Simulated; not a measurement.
```
CELL_PARAMETERS angstrom
3.94632 0.00000 0.00000
-1.97316 3.41762 0.00000
0.00000 0.00000 6.89530
ATOMIC_POSITIONS crystal
Hf 0.00000 0.00000 0.00000
Te 0.66667 0.33333 0.74161
Te 0.33333 0.66667 0.25839
```

Space group P-3m1; a generated structure, not necessarily the stable one; changed on purpose from its base cell (volume × 0.94, shape and atoms relaxed).

All numbers below come from DFT PBE, scalar-relativistic, plane waves, PAW.

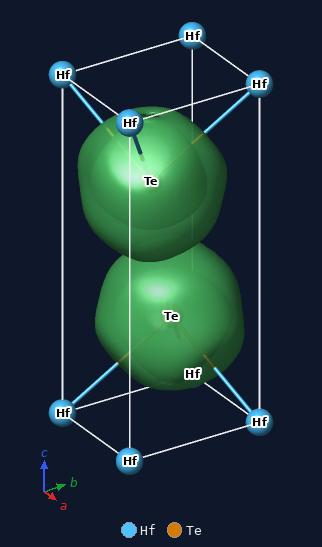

HfTe₂. Isosurface of the ELF at 0.6 (green), seen slightly off an axis. Core shells and regions of very low density are left out. Sticks mark near contacts.

Identify the bonds, lone pairs and shells in this picture.

Answer. At this value the surface marks out two regions wrapped around Te (the valence shell of each), counted in one cell of 3 atoms. Regions shared between cells count once.

Values along the shortest contacts:
Hf–Te (2.89 Å): the ELF peaks at about 0.70 in the valence shell of Te, 1.3 Å from its nucleus, and is about 0.55 at the midpoint.

Does the calculation give a band gap?

Answer. It is metallic or semimetallic at this level of theory: no gap opens.

The PBE fixed-volume relaxation behind this (3 atoms in its input) took 83 s of wall time on one thread of Intel Xeon Platinum 8259CL (Skylake/Cascade Lake), with a peak memory of 0.61 GiB. Command: `dft run input.yaml --threads 1 --pin off --max-ram 2560MiB --backend cpu --events-out ev --progress --plain --runs-dir out`. The host was shared, so the time is rough. The program was a development build.
